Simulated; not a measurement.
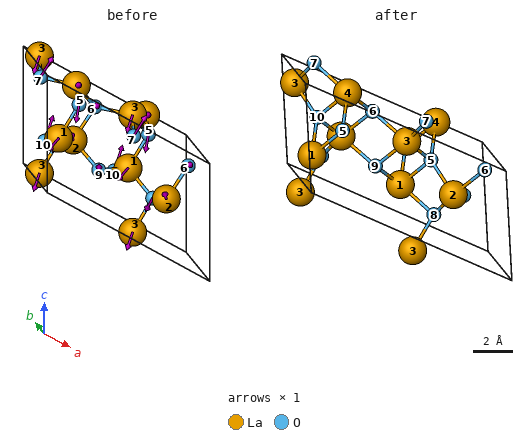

The structure of crystalline La₂O₃ (built on the Al2S3-9 type type) before (left) and after (right) a relaxation, at one scale. The purple arrows give the displacements (the part carried along by the change of the cell is left out), at their true length.

A ball-and-stick model of the conventional cell (2 times the calculation's cell), seen slightly off an axis. Lengths and directions refer to the drawn axes.

Method: DFT, PBEsol, plane waves, PAW. (plane-wave cutoff 420 eV; k-point mesh 4 × 4 × 4; occupations fermi dirac; smearing width 0.03 eV; no spin polarisation; cell and atoms relaxed; force threshold 0.01 eV/Å; at most 120 steps)

**Summarise the run.**

The largest moves relative to the cell, 1.49 Å, are those of O7 and O10. O7 goes roughly along [1 −1 3]. Largest moves by element: O 1.49 Å, La 1.12 Å. The drawn cell changes as follows: a 10.229 → 12.053 Å (+17.8 %), b 5.872 → 5.886 Å (+0.2 %), c 6.384 → 5.977 Å (−6.4 %), β 121.4° → 119.7°; the volume changes by +12.6 %. Among the contacts that change: La1–O7 4.814 → 2.446 Å, La2–O5 4.095 → 2.446 Å, La1–O6 3.432 → 2.420 Å, La2–O7 3.374 → 2.390 Å. New near contacts form: La1–O6 (3.43 → 2.42 Å), La1–O7 (4.81 → 2.45 Å), La2–O5 (4.09 → 2.45 Å), La2–O7 (3.37 → 2.39 Å). Bond angles that change, for instance: O5–La4–O9 104.0° → 156.2°, O7–La4–O9 112.8° → 76.6°, O7–La3–O8 112.6° → 77.6°. The space group (tolerance 0.01 Å) goes from Cc (No. 9) to Ibam (No. 72). Over 24 accepted moves (28 points after the start) the energy falls by 1352 meV per atom. Largest force component: 3 eV/Å at the start, 0.0015 eV/Å at the end. The pressure goes from 50.10 to 0.01 GPa. At 4 points the geometry stayed and the basis and grid were re-selected for the new cell (energy shift of 24.5 meV per atom at most each time). Cost: 4.9 min on 4 threads of Arm Neoverse N1 (shared host), peak memory 0.66 GiB.
